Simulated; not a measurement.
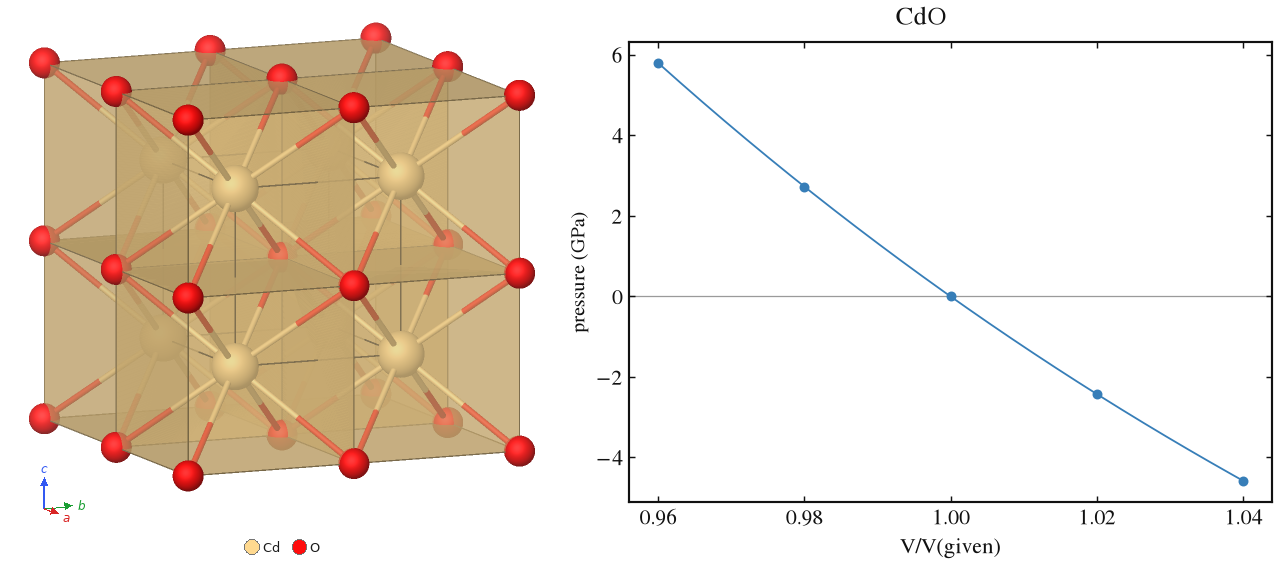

Plotted: pressure against V/V(given) for CdO, space group Pm-3m (No. 221) (cell built by us, not taken from a database). The conventional cell is drawn beside the plot.

The given structure:
```yaml
crystal:
  lattice:
    - [2.93253, 0.00000, 0.00000]
    - [0.00000, 2.93253, 0.00000]
    - [0.00000, 0.00000, 2.93253]
  atoms:
    - { symbol: Cd, position: [0.00000, 0.00000, 0.00000] }
    - { symbol: O, position: [0.50000, 0.50000, 0.50000] }
```

Method: periodic Kohn-Sham DFT of a crystal at fixed atoms, scaled to the stated factor times the given cell; pressure positive in compression. Level: PBE.

method frozen-core PAW; relativity scalar; k mesh 13×13×13; occupations Fermi–Dirac; smearing width 0.03 eV; wave cutoff 420 eV; PAW set soft_2.

V(given) is 12.61 Å³/atom.

**Read off the course of the pressure.**

It falls from 5.8 GPa at V/V(given) 0.96 to −4.6 GPa at 1.04, and changes sign near 1.00.

**What does the calculation give for the volume at zero pressure from a fit of the pressures?**

12.6 Å³/atom.

Run times: 5 timed runs behind this (inputs of 2 atoms) took 2.5 to 10 s of wall time each (median 2.9 s), on one thread of Arm Neoverse V2. Launch command: `dft run input.yaml --threads 1 --pin off --max-ram 2048MiB --backend cpu --events-out ev --progress --plain --runs-dir out`. The hosts were shared, and the program was a development build.
